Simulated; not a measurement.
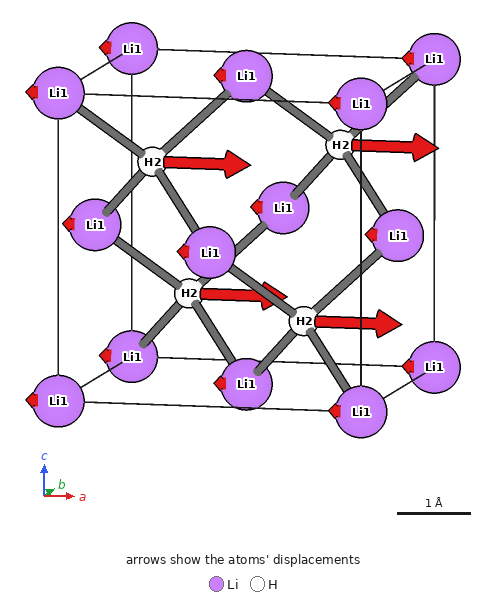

The lowest optical mode of crystalline LiH (a generated structure), space group F-43m (No. 216), at the zone centre. Displacements are drawn as red arrows; their common scale and sign are arbitrary. The picture is a ball-and-stick view of the conventional cell (4 times the calculation's cell), seen slightly off an axis. Lengths and directions refer to the drawn axes.

Method: DFT PBE, scalar-relativistic, plane waves, PAW.

Input
```yaml
crystal:
  lattice:
    - [0.0, 2.1438522207, 2.1438522207]
    - [2.1438522207, 0.0, 2.1438522207]
    - [2.1438522207, 2.1438522207, 0.0]
  atoms:
    - { symbol: Li, position: [0.0, 0.0, 0.0] }
    - { symbol: H, position: [0.25, 0.25, 0.25] }
basis:
  ecutwfc: 420
kpoints:
  mp_grid: { grid: [12, 12, 12] }
hamiltonian:
  xc: pbe
scf:
  occupations: { method: fixed }
output:
  eigenvalues: true
phonons:
  method: dfpt
  dielectric: true
  rigid_motions: translations
  eigenvectors: true
  qmesh: [4, 4, 4]
  temperatures: { t_max: 1000, t_step: 100 }
  qpath:
    path:
      - [[0.0, 0.0, 0.0], [-0.5, -0.5, 0.0], [-0.375, -0.375, 0.25]]
      - [[-0.375, 0.0, 0.375], [0.0, 0.0, 0.0], [0.0, 0.0, 0.5], [-0.5, -0.25, 0.25], [-0.5, -0.5, 0.0]]
    npoints: 8
```

Command:
```bash
dft run input.yaml --threads 1 --pin off --max-ram 2048MiB --backend cpu --events-out ev --progress --plain --runs-dir out
```

Frequencies are those without the non-analytic (LO–TO) term.

Is this crystal at a minimum with respect to the drawn distortion?

Answer. Yes: this softest mode has a real frequency, and so have all others here. That speaks for this wave vector alone: the rest of the zone isn't judged here. This is the T₂ mode (triply degenerate; one member of the set is drawn) at 833 cm⁻¹, the only optical level, infrared- and Raman-active by symmetry. The H sublattice moves against the Li sublattice, along a; the kinetic energy is shared as H 87 %, Li 13 %. Its infrared intensity is 53 (D/Å)²/amu for the set. The value is the transverse one; the longitudinal partner lies at 1133 cm⁻¹.

The PBE phonon run behind this took 94 s (wall time) on one thread of Arm Neoverse V2, with a peak memory of 0.65 GiB. The host was shared, and the program was a development build.
